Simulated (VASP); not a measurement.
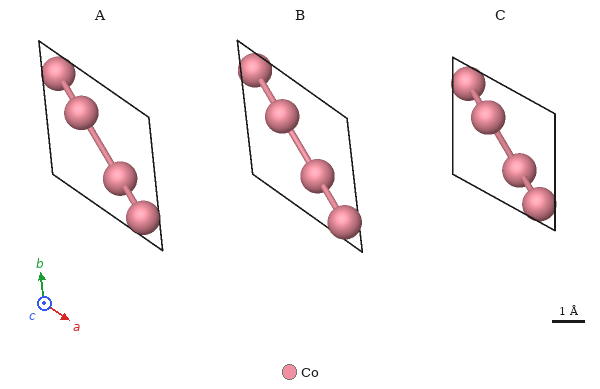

3 geometries from one relaxation of solid Co (a generated structure, set up in Cmce), in shuffled order. Style: ball-and-stick. Shown: the cell of the calculation, along the c axis.

The run lets cell and atoms move.

The calculation used Kohn-Sham DFT of a periodic cell, PBEsol, VASP PAW PBE potentials, recommended in VASP. Set-up: plane-wave cutoff 600 eV; k-point mesh 6 × 6 × 4; occupations gaussian; smearing width 0.1 eV; collinear spin.

> Order the frames from highest to lowest energy.

C, A, B. They are steps 0, 10, 26, at +343 meV per atom, +191 meV per atom relative to the last. The energy falls by 343 meV per atom in 26 geometry steps. The largest force component goes from 0.65 to 0.031 eV/Å. The pressure goes from 17.55 to 0.00 GPa. The largest moves relative to the cell, 0.27 Å, are those of Co atoms. The volume changes by −1.5 %, with a = b 3.715 → 4.281 Å (+15.2 %), c 3.781 → 3.302 Å (−12.7 %), γ 118.9° → 132.0°. Near-neighbour distances that change, for instance: Co–Co 3.120 → 2.405 Å, Co–Co 2.040 → 2.209 Å, Co–Co 2.265 → 2.371 Å, Co–Co 2.291 → 2.395 Å. New near contacts form: Co–Co (3.12 → 2.40 Å). The space group stays Cmce (No. 64). It ran on 1 thread of Intel(R) Xeon(R) 6975P-C (Granite Rapids), with other jobs on the host.

Limits of the set-up: the k-point mesh may be coarse for a cell with partly filled bands.

Cost: the PBEsol cell relaxation behind this (4 atoms in its input) took 16 min (wall time) on one MPI rank of Intel Xeon 6975P-C (Granite Rapids). Launch command: `mpirun -np 1 vasp_std > vasp.out`. The machine was shared with other jobs.
